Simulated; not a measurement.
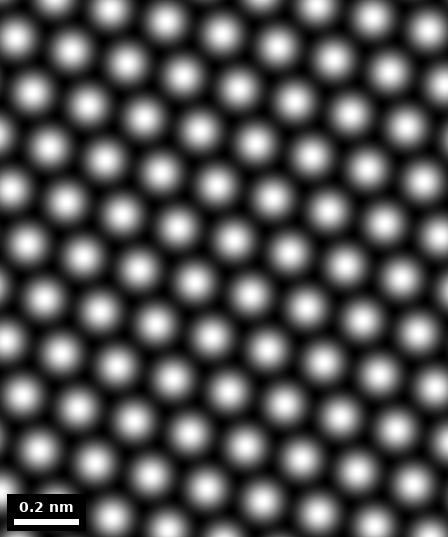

Z-contrast image of NbN (Fm-3m, No. 225). The image is simulated as a sum over atoms of Z^1.7, blurred by a 0.91 Å probe (no channelling). The probe carries 25 % of its weight in a tail 2.5 times as wide. The display is stretched by a gamma of 0.8; percentages refer to the linear signal. Atomic positions: the geometry relaxed (final pressure about 9.3 GPa) with DFT, PAW plane waves, pbe+U, spin-orbit; the starting structure was generated, so it need not be a known form of this composition.

```cif
data_structure
_symmetry_space_group_name_H-M 'Fm-3m'
_symmetry_Int_Tables_number 225
_cell_length_a 4.3837
_cell_length_b 4.3837
_cell_length_c 4.3837
_cell_angle_alpha 90.000
_cell_angle_beta 90.000
_cell_angle_gamma 90.000
_cell_volume 84.24
loop_
_atom_site_label
_atom_site_type_symbol
_atom_site_symmetry_multiplicity
_atom_site_Wyckoff_symbol
_atom_site_fract_x
_atom_site_fract_y
_atom_site_fract_z
_atom_site_occupancy
Nb1 Nb 4 a 0.00000 0.00000 0.00000 1
N1 N 4 b 0.50000 0.00000 0.00000 1
```

### Which beam direction gives this image, [111], [110], [001] or [211]? (Directions equivalent by symmetry count as one.)

[111]. The projected cells are 1.79 × 1.79 Å, 120° for [111]; 2.68 × 2.68 Å, 109° for [110]; 2.19 × 2.19 Å, 90° for [001]; 1.55 × 2.53 Å, 90° for [211], and the image repeats as the [111] one does.

Run time: the run behind this (2 atoms in its input) took 11 s of wall time on 2 threads of Arm Neoverse V1. Launch command: `dft run input.yaml --threads 2 --pin off --max-ram 3584MiB --backend cpu --events-out ev --progress --plain --runs-dir out`. The host was shared, so the time is rough. The program was a development build.
